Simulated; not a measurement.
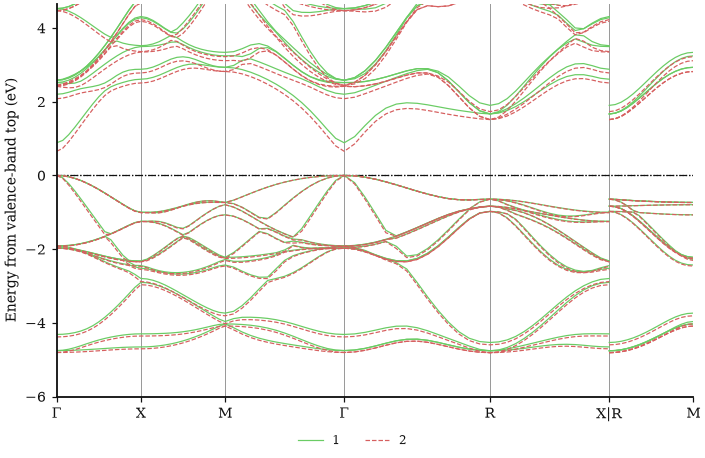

Band structures of Zn3CdTe4, space group P-43m, 8 atoms in the cell, by two methods on the same cell. Each is counted from its own valence-band top.

Q: Which curve is which? The methods: PBE, LDA.

A: 1 is PBE; 2 is LDA. PBE gives a gap of 0.89 eV along the path and LDA gives a gap of 0.65 eV along the path.

Settings. PBE: DFT PBE, scalar-relativistic, plane waves, PAW, no spin polarisation, 4×4×4 k mesh, 420 eV cutoff, Gaussian smearing of 0.02 eV. LDA: DFT LDA, scalar-relativistic, plane waves, PAW, no spin polarisation, 4×4×4 k mesh, 420 eV cutoff, Gaussian smearing of 0.02 eV.

The structure is an invented one, so it need not be a known or stable phase. Spin-orbit coupling is left out, which matters for Te.

Wall time of the runs with 8 atoms in the input: PBE single point, 66 s; LDA single point, 67 s. They ran on 4 threads of Arm Neoverse V1. Each time covers all that its run computed. The hosts were shared with other jobs. The program was a development build.
